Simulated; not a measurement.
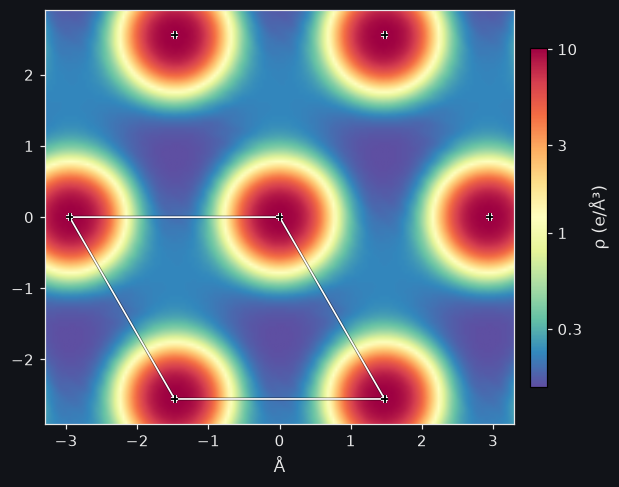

The valence charge density (pseudo) on a plane through atoms (crosses mark nuclei in the plane).

Method: DFT PBEsol, scalar-relativistic, plane waves, PAW.

Candidates:
A. Ti, a = 2.95 Å, b = 2.95 Å, c = 4.68 Å, α = 90.00°, β = 90.00°, γ = 120.00°. Space group P6₃/mmc; a generated structure, not necessarily the stable one; computed pressure about −6 GPa in this cell; computed without spin polarisation.
B. LiTi₂O₄, a = 3.97 Å, b = 3.88 Å, c = 8.91 Å, α = 90.00°, β = 90.00°, γ = 90.00°. Space group Pmma; a generated structure, not necessarily the stable one; computed without spin polarisation.
C. Ge, a = 3.92 Å, b = 3.92 Å, c = 5.77 Å, α = 90.00°, β = 90.00°, γ = 90.00°. Space group I4₁/amd; a generated structure, not necessarily the stable one; computed pressure about 2 GPa in this cell.

Which candidate gave the map?

Candidate A: Ti on the (001) plane of the conventional cell, which holds Ti. Ti–Ti (2.95 Å): the density is about 0.19 e/Å³ at the midpoint.

Wall time of the runs: PBEsol single point (2 atoms), 2.5 s on 8 threads of Arm Neoverse V2; PBEsol cell relaxation (2 runs, 4 to 14 atoms), 7.8 s to 2.8 min each on 4 threads of Arm Neoverse V1. This isn't a like-for-like benchmark. The hosts were shared, so the times are rough. The program was a development build.
